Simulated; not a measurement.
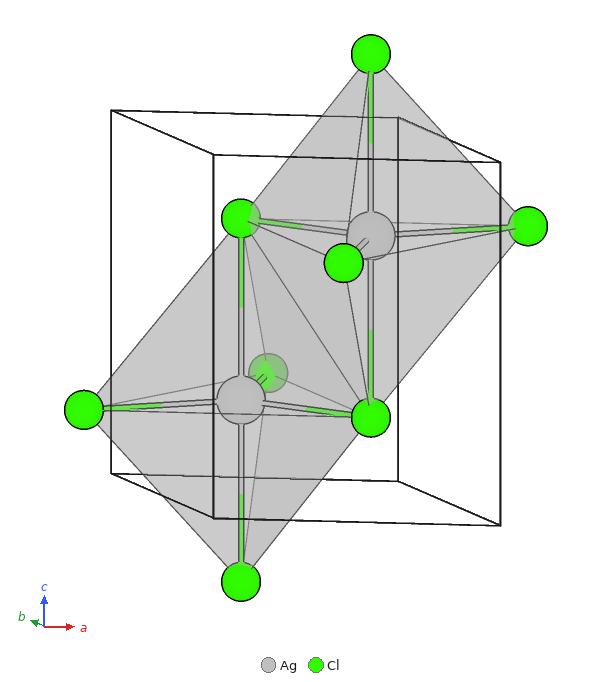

Polyhedral drawing of the structure, looking slightly off an axis. The parallelepiped is the conventional unit cell. Some neighbours outside the box are added.

AgCl, space group P6_3/mmc (No. 194), a = 4.518 Å, b = 4.518 Å, c = 5.723 Å, α = 90.00°, β = 90.00°, γ = 120.00°. Its origin is a structure type filled with these elements by a generator (whether the compound takes this form wasn't checked). Earlier steps of the study may have refined or changed the cell and positions. An electronic-structure calculation with the program was run on it.

This one geometry was computed with an electronic-structure code (DFT, plane waves, PAW) at six levels of theory: r2SCAN, Hartree-Fock, LC-wPBE, HSE06, PBE and PBE with spin-orbit coupling. It was relaxed beforehand with r2SCAN.

Which level gives the highest pressure at this volume, and what does that say about its equilibrium volume?

Highest: Hartree-Fock (7.7 GPa), which points to the largest equilibrium volume. Lowest, with the smallest volume: r2SCAN (0.0 GPa) and LC-wPBE (0.3 GPa). Levels within 0.5 GPa of each other can't be told apart.

How does the band gap change with the level of theory?

PBE with spin-orbit coupling: a gap of 1.27 eV, direct; PBE: a gap of 1.37 eV, indirect; r2SCAN: a gap of 1.82 eV, indirect; HSE06: a gap of 2.85 eV, indirect; LC-wPBE: a gap of 8.10 eV, indirect; Hartree-Fock: a gap of 10.38 eV, indirect, though the smallest direct gap is only 9 meV larger.

Collect the results in a table.

| level | cutoff (eV) | k-mesh of the run's cell | gap (eV) | pressure (GPa) |
| --- | --- | --- | --- | --- |
| r2SCAN | 500 | 6×6×4 | 1.82 | 0.0 |
| Hartree-Fock | 420 | 6×6×4 | 10.38 | 7.7 |
| LC-wPBE | 420 | 6×6×4 | 8.10 | 0.3 |
| HSE06 | 420 | 6×6×4 | 2.85 | 1.1 |
| PBE | 420 | 6×6×4 | 1.37 | 1.3 |
| PBE with spin-orbit coupling | 420 | 6×6×4 | 1.27 | 1.2 |

Gaps are taken on the k-mesh, the band path or extra points of each run.

Run times: 6 timed runs behind this (inputs of 4 atoms) took 8.3 s to 4.4 min of wall time each (median 62 s), on 2 threads (processor not recorded). Among them: PBE band structure, 8.3 s; r2SCAN single point, 9.2 s; LC-wPBE single point, 1.7 min; HSE06 single point, 4.4 min. This isn't a like-for-like benchmark. The program was a development build.
